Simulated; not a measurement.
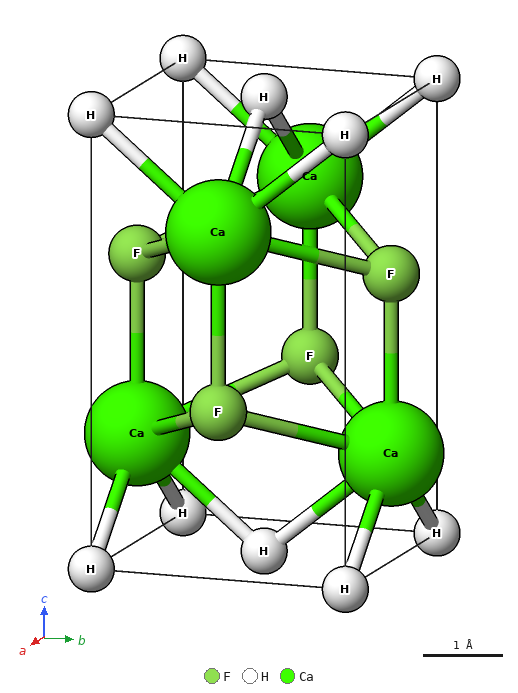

The crystal in a ball-and-stick representation, seen slightly off an axis. The conventional unit cell is drawn as a box. Cell: a = 3.43 Å, b = 3.43 Å, c = 5.92 Å, α = 90.00°, β = 90.00°, γ = 90.00°.

The initial geometry was a generated cell, made by putting these elements into a known structure type (the compound may or may not exist in this form). The picture shows the end point of a geometry optimisation with DFT, PAW plane waves, r2SCAN.

What can be read from this drawing?

The solid is CaHF. The lattice is primitive tetragonal and the space group P4/nmm (No. 129). Prototype: PbFCl type. The cell comprises 2 formula units: 2 Ca, 2 H, 2 F. Each F atom is coordinated by five Ca at about 2.3 to 2.5 Å. H bonds to four Ca in a distorted tetrahedral arrangement at about 2.2 Å. Ca is surrounded by five F and four H (about 2.3 to 2.5 Å to F, 2.2 Å to H). The bonds build a three-dimensional framework.

Calculation details: DFT, PAW plane waves, r2SCAN; an energy cutoff of 500 eV, k-grid 7×7×4, cold smearing of 0.14 eV, no spin polarisation.

Does it come out as a metal, or with a gap?

An insulator at this level, with a gap of 3.71 eV on the k-mesh.

What are the atomic charges by Bader's partition?

Ca +1.56 e; H -0.70 e; F -0.86 e.

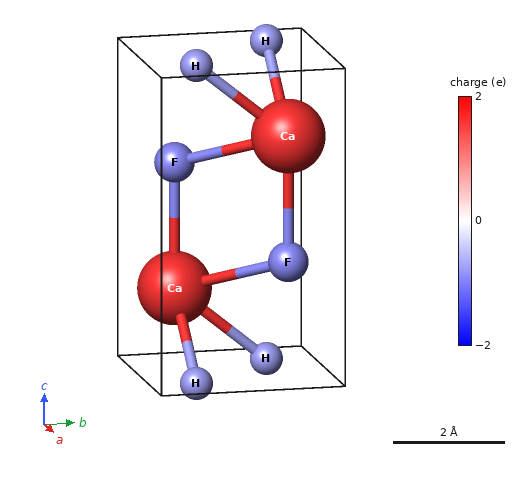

The atoms coloured by those charges. The run's cell of 6 atoms is drawn, so axes and origin can differ from the first picture.

Does the calculation find this structure at rest?

Yes. The largest force is 0.01 eV/Å. The pressure is 0.0 GPa, close to zero.

The run behind this (6 atoms in its input) took 45 s of wall time on 2 threads (processor not recorded). The command was `dft run input.yaml --threads 2 --pin off --max-ram 2560MiB --backend cpu --events-out ev --progress --plain --runs-dir out`. The program was a development build.
